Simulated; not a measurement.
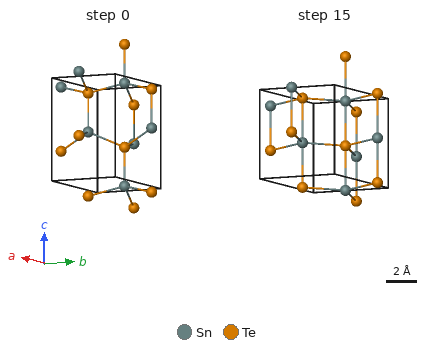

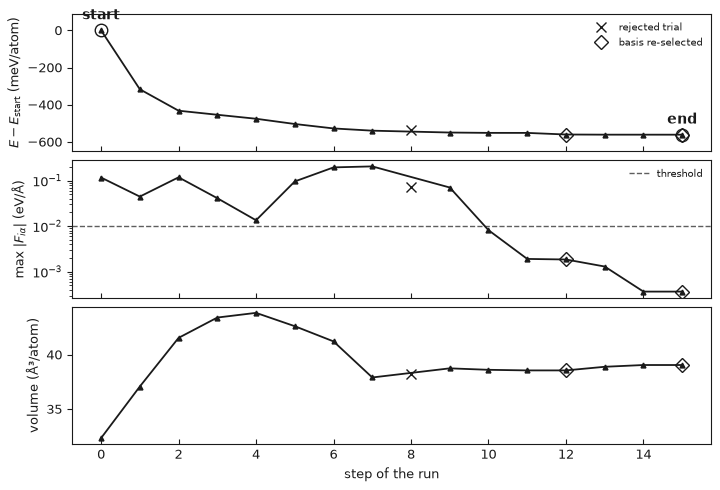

First and last geometry of a relaxation of crystalline SnTe (built on the BeO-186 type type), with the history of the run. A ball-and-stick model of the cell of the calculation, seen from a free direction.

Theory: DFT, PBEsol, plane waves, PAW. Settings: plane-wave cutoff 420 eV; k-point mesh 6 × 6 × 4; occupations fermi dirac; smearing width 0.03 eV; no spin polarisation; cell and atoms relaxed; force threshold 0.01 eV/Å; at most 120 steps.

Read the history and describe the run.

It converged. Over 12 accepted moves (15 points after the start) the energy falls by 561 meV per atom. The largest force component goes from 0.12 to 0.00037 eV/Å. Pressure: 15.74 GPa at the start and −0.01 GPa at the end. The line search rejected the trial step at point 8 of the run, counted from 0. At 2 points the geometry stayed and the basis and grid were re-selected for the new cell (energy shift of 8.7 meV per atom at most each time). The largest moves relative to the cell, 0.39 Å, are those of Sn and Te atoms. Largest moves by element: Sn 0.39 Å, Te 0.39 Å. The drawn cell changes as follows: a = b 4.514 → 5.328 Å (+18.1 %), c 7.331 → 6.352 Å (−13.4 %); the volume changes by +20.8 %. Near-neighbour distances that change, for instance: Sn–Te 4.566 → 3.178 Å, Sn–Te 2.765 → 3.174 Å, Sn–Te 2.757 → 3.076 Å. New near contacts form: Sn–Te (4.57 → 3.18 Å). Bond angles that change, for instance: Sn–Te–Sn 109.1° → 90.0°, Te–Sn–Te 109.1° → 90.0°, Sn–Te–Sn 109.9° → 120.0°. The space group (tolerance 0.01 Å) goes from P6_3mc (No. 186) to P6_3/mmc (No. 194). The run took 22 s on 2 threads of AMD EPYC 9R45 96-Core Processor (Zen 5) (shared host), peak memory 0.5 GiB.
